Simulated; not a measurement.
The coordinates of a crystal:

```cif
data_structure
_symmetry_space_group_name_H-M 'P 1'
_symmetry_Int_Tables_number 1
_cell_length_a 3.5850
_cell_length_b 3.5850
_cell_length_c 15.5000
_cell_angle_alpha 90.000
_cell_angle_beta 90.000
_cell_angle_gamma 120.000
_cell_volume 172.52
loop_
_atom_site_label
_atom_site_type_symbol
_atom_site_fract_x
_atom_site_fract_y
_atom_site_fract_z
_atom_site_occupancy
Ga1 Ga 0.33333 0.66667 0.17102 1
Ga2 Ga 0.66667 0.33333 0.67102 1
Ga3 Ga 0.33333 0.66667 0.32898 1
Ga4 Ga 0.66667 0.33333 0.82898 1
S1 S 0.33333 0.66667 0.60080 1
S2 S 0.66667 0.33333 0.10080 1
S3 S 0.33333 0.66667 0.89920 1
S4 S 0.66667 0.33333 0.39920 1
```

### Say what kind of structure these coordinates give.

The structure is one of GaS. Space group P6_3/mmc (No. 194), lattice primitive hexagonal. There are 8 atoms in the cell: 4 Ga, 4 S. Ga is coordinated by three S and one Ga in a distorted tetrahedral arrangement (2.34 Å to S, 2.45 Å to Ga). The coordination shell of S holds three Ga in a trigonal pyramidal arrangement at 2.34 Å. The bonds build GaS layers parallel to (001).

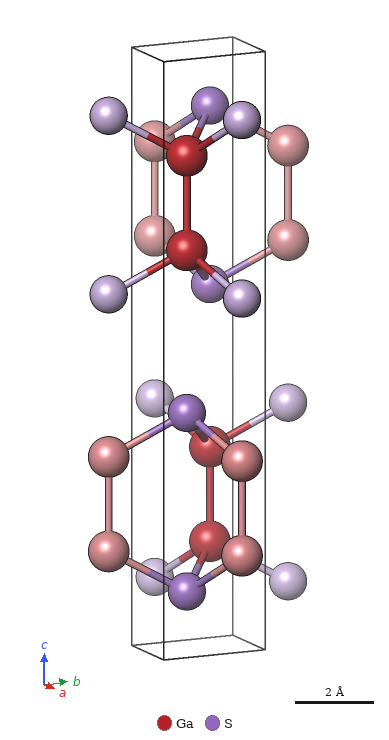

The figure gives a ball-and-stick picture of the atoms, viewed slightly off an axis. Lines trace the edges of the conventional unit cell. Every bond is drawn to its end, so some atoms lie outside the box, in fainter colours. Colours: gallium red, sulfur purple.

It goes back to a structure as deposited in the Crystallography Open Database. Earlier steps of the study may have refined or changed the cell and positions. The program was used for an electronic-structure calculation on it.

The run behind this (8 atoms in its input) took 17 s of wall time on one thread of Intel Xeon 6975P-C (Granite Rapids), with a peak memory of 0.64 GiB. Command: `dft run input.yaml --threads 1 --pin off --max-ram 3072MiB --backend cpu --events-out ev --progress --plain --runs-dir out`. The host was shared, and the program was a development build.
